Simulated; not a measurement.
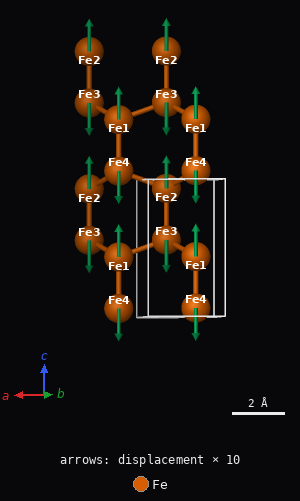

This is a relaxation of solid Fe (built on the lonsdaleite_194 type) (coarse preliminary run). The starting structure is drawn; green arrows show the displacements (the part carried along by the change of the cell is left out), magnified 10 times.

Style: ball-and-stick. Shown: the cell of the calculation, repeated 2 × 1 × 2 with one cell outlined, from a free direction.

Case: lonsdaleite type (P6_3/mmc, No. 194).

Computed with DFT PBEsol, scalar-relativistic, plane waves, PAW. (plane-wave cutoff 420 eV; k-point mesh 6 × 6 × 4; occupations gaussian; smearing width 0.1 eV; no spin polarisation; cell and atoms relaxed; force threshold 0.04 eV/Å; at most 70 steps)

> Describe the change and its energy.

The energy falls by 276 meV per atom in 9 accepted moves (11 points after the start). The largest force component goes from 0.1 to 0.0065 eV/Å. The pressure goes from 36.08 to −0.30 GPa. At 2 points the geometry stayed and the basis and grid were re-selected for the new cell (energy shift of 21.7 meV per atom at most each time). The largest moves relative to the cell, 0.13 Å, are those of Fe1, Fe2, Fe3 and Fe4. Fe4 goes along −c. The drawn cell changes as follows: a = b 3.221 → 3.594 Å (+11.6 %), c 5.315 → 4.809 Å (−9.5 %); the volume changes by +12.6 %. Near-neighbour distances that change, for instance: Fe1–Fe3 1.975 → 2.103 Å, Fe1–Fe4 1.993 → 2.059 Å. Bond angles that change, for instance: Fe3–Fe1–Fe4 109.7° → 99.5°, Fe3–Fe1–Fe3 109.3° → 117.4°. The space group stays P6_3/mmc (No. 194).

Timing: the PBEsol cell relaxation behind this (4 atoms in its input) took 12 s on one thread (processor not recorded). The program was a development build.
